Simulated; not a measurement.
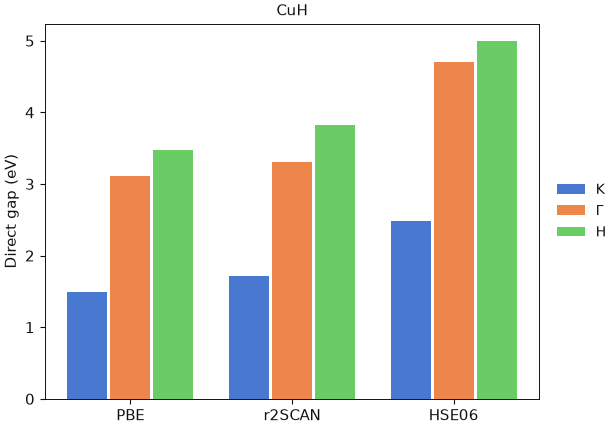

Direct gap at each named k point, by several methods on one cell of wurtzite CuH, space group P6_3mc (No. 186), 4 atoms in the cell, relaxed with r2SCAN; a = 2.831 Å, c = 4.538 Å (hexagonal axes). All runs are without spin-orbit coupling and carry no moments. The smallest gap is indirect or lies off these points.

Q: Does HSE06 open these direct gaps by one amount over PBE?

A: The shifts are +0.99 eV at K, +1.60 eV at Γ and +1.52 eV at H, and at points that aren't plotted +2.29 eV (A), +1.38 eV (M) and +1.64 eV (L): over the named points that both runs hold, a spread of 1.30 eV on a mean of 1.57 eV, so one shift doesn't describe them.

Q: How do the methods rank at K?

A: From low to high: PBE 1.49, r2SCAN 1.72, HSE06 2.48 eV.

| method | program | K (eV) | Γ (eV) | H (eV) |
| --- | --- | --- | --- | --- |
| PBE | unnamed code | 1.49 | 3.11 | 3.47 |
| r2SCAN | unnamed code | 1.72 | 3.31 | 3.82 |
| HSE06 | unnamed code | 2.48 | 4.71 | 4.99 |

Settings. PBE: built-in PAW set, 12×12×6 k mesh, 420 eV cutoff, Fermi-Dirac smearing of 0.02 eV. r2SCAN: built-in PAW set, 12×12×6 k mesh, 500 eV cutoff, fixed occupations. HSE06: built-in PAW set, 9×9×4 k mesh, 420 eV cutoff, fixed occupations.

The cell was built by a generator and needn't be a form met in nature. LDA, GGA and most meta-GGA functionals understate gaps. r2SCAN and HSE06: the PAW data sets were made with another functional. HSE06: the k mesh is thin for exact exchange. Over all k points computed the smallest gap is 0.57 eV in PBE, 0.75 eV in r2SCAN and 1.51 eV in HSE06, from the valence top at a point off the named ones to the conduction bottom at Γ, and such a mesh can miss a smaller one.

Wall-clock times with 4 atoms in the input: PBE single point, 10 s; r2SCAN single point, 19 s; HSE06 single point, 6.1 min. They ran on 2 threads (processor not recorded). Launch command: `dft run input.yaml --threads 2 --pin off --max-ram 2211MiB --backend cpu --events-out ev --progress --plain --runs-dir out`. Each time covers all that its run computed. The program was a development build.
